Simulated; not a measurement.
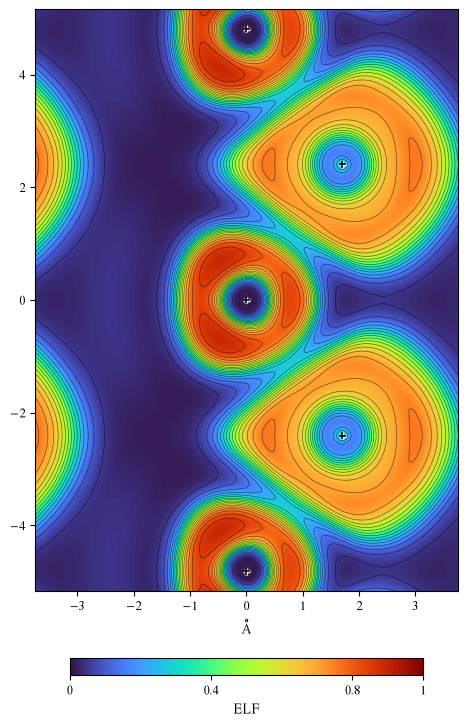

The ELF on a plane through atoms (crosses mark nuclei in the plane).

Level of theory: DFT, PBE, PAW with the program's default frozen-core files, scalar-relativistic.

Candidates:
A. LaAs, a = 6.81 Å, b = 6.81 Å, c = 6.81 Å, α = 90.00°, β = 90.00°, γ = 90.00°. Space group F-43m.
B. AgI, a = 6.28 Å, b = 6.28 Å, c = 6.28 Å, α = 90.00°, β = 90.00°, γ = 90.00°. Space group Fm-3m.

### Which candidate gave the map?

Candidate A: LaAs on the (101) plane of the conventional cell, which holds La and As. La–As (2.95 Å): the ELF is about 0.35 at the midpoint.

Of two timed runs behind this (inputs of 2 atoms), the shorter needed 7.2 s of wall time and the longer 28 s, on one thread of Arm Neoverse V2. The hosts were shared with other jobs. The program was a development build.
